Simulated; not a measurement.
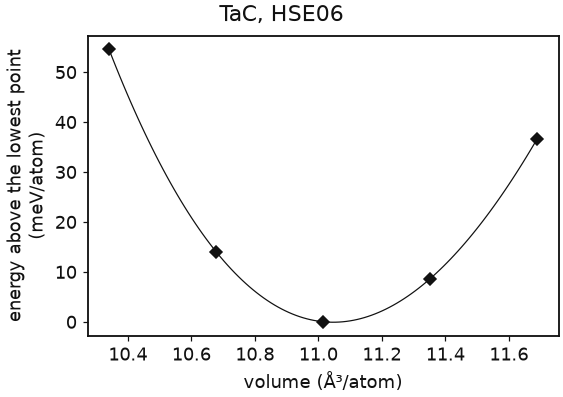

Computed with a development build: equation of state of a cubic crystal from periodic Kohn-Sham density functional theory without spin, third-order Birch-Murnaghan fit to the free energies; pressure corrected for the finite basis. Level: HSE06.

- structure type: rock salt
- atoms in cell: 2
- space group number: 225
- lattice centring: face-centred primitive
- k mesh: 4×4×4
- occupation method: Fermi–Dirac
- occupation width: 0.1 eV
- wave cutoff: 820 eV
- datasets: hand-made PAW
- density tolerance: 1e-10 eV
- bands: 20
- density cutoff ratio: 4
- search for lower states: default
- exchange singularity: regularized

Energy above the lowest point against volume for TaC, space group Fm-3m (No. 225) (one of a set of cubic test structures, which need not be the stable phase).

A third-order Birch–Murnaghan fit gives V0 = 11.05 Å³/atom, B0 = 347 GPa and B′ = 4.1. The energy above the lowest point is 54.6 meV/atom at volume 10.34 Å³/atom and 36.6 meV/atom at 11.69 Å³/atom; the lowest computed point is at volume 11.01 Å³/atom (0.0 meV/atom), and no other minimum shows.

Caveats: coarse k-mesh, values are not converged in k.

Input of one of the runs behind the figure:
```
crystal:
  lattice:
    - [0.0, 2.22496598997, 2.22496598997]
    - [2.22496598997, 0.0, 2.22496598997]
    - [2.22496598997, 2.22496598997, 0.0]
  atoms:
    - { symbol: Ta, position: [0.0, 0.0, 0.0] }
    - { symbol: C, position: [0.5, 0.5, 0.5] }
kpoints:
  mp_grid: { grid: [4, 4, 4] }
hamiltonian:
  xc: hse06
  pseudopotentials: { kind: paw, source: dft }
scf:
  occupations: { method: fermi_dirac, width: 0.1 }
  convergence: { dr2_threshold: "1e-10 eV" }
  exx: { energy_threshold: "2e-8 eV", singularity: regularized }
output:
  forces: true
  stress: true
  eigenvalues: true
```

Run as:
```bash
dft run input.yaml --threads 2
```
